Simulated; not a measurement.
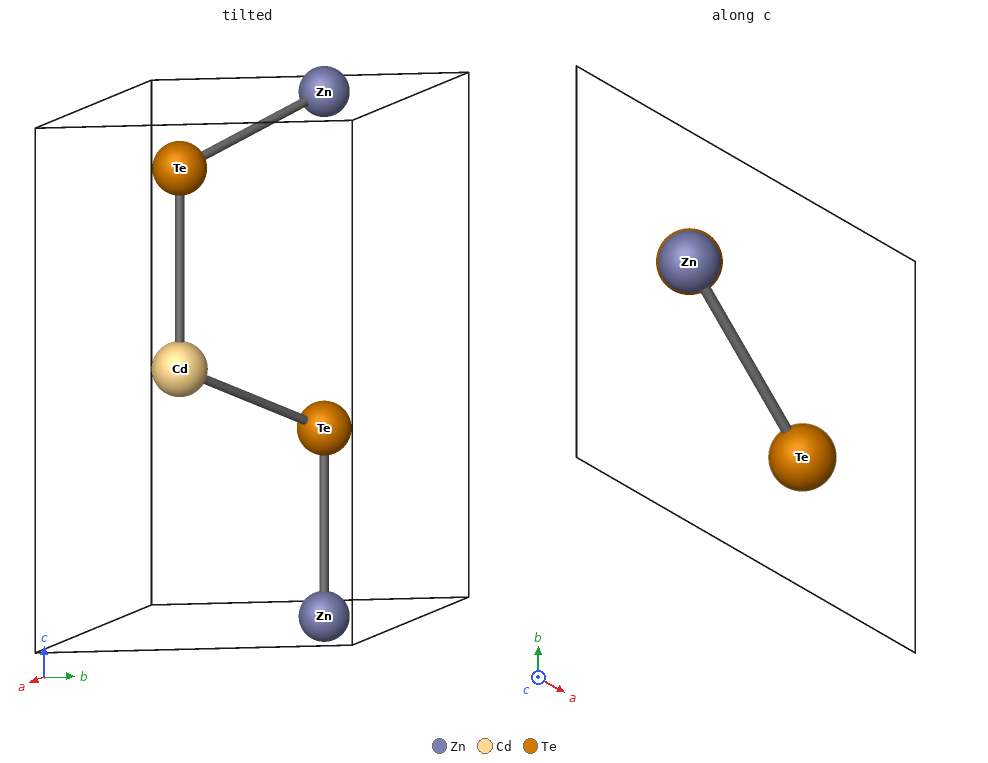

The image is a ball-and-stick drawing of a crystal, viewed slightly off an axis and along the c axis. Atoms at the boundary of the conventional unit cell (the box) are drawn once for each face, edge or corner they touch.

ZnCdTe₂, space group P3m1 (No. 156), a = 4.461 Å, b = 4.461 Å, c = 7.392 Å, α = 90.00°, β = 90.00°, γ = 120.00°. The structure was taken from a structure type filled with these elements by a generator (whether the compound takes this form wasn't checked). Earlier steps of the study may have refined or changed the cell and positions. The program was used for an electronic-structure calculation on it.

This one geometry was computed with an electronic-structure code (DFT, plane waves, PAW) at five levels of theory: PBE, r2SCAN, HSE06, PBE with spin-orbit coupling and PBE0. It was relaxed beforehand with r2SCAN.

**How does the band gap change with the level of theory?**

PBE with spin-orbit coupling: a gap of 0.44 eV, direct; PBE: a gap of 0.72 eV, direct; r2SCAN: a gap of 1.23 eV, direct; HSE06: a gap of 1.63 eV, direct; PBE0: a gap of 2.24 eV, direct.

**Collect the results in a table.**

| level | cutoff (eV) | k-mesh of the run's cell | gap (eV) | pressure (GPa) |
| --- | --- | --- | --- | --- |
| PBE | 420 | 6×6×4 | 0.72 | 1.2 |
| r2SCAN | 500 | 6×6×4 | 1.23 | 0.0 |
| HSE06 | 420 | 6×6×2 | 1.63 | 0.3 |
| PBE with spin-orbit coupling | 420 | 6×6×4 | 0.44 | 1.3 |
| PBE0 | 420 | 6×6×2 | 2.24 | 0.2 |

Gaps are taken on the k-mesh, the band path or extra points of each run.

Cost: 5 timed runs behind this (inputs of 4 atoms) took 16 s to 3.2 min of wall time each (median 48 s), on 2 threads of Arm Neoverse V1. For example: r2SCAN single point, 16 s; PBE band structure, 17 s; HSE06 single point, 3 min; PBE0 single point, 3.2 min. Launch command: `dft run input.yaml --threads 2 --pin off --max-ram 2211MiB --backend cpu --events-out ev --progress --plain --runs-dir out`. This isn't a like-for-like benchmark. The hosts were shared with other jobs. The program was a development build.
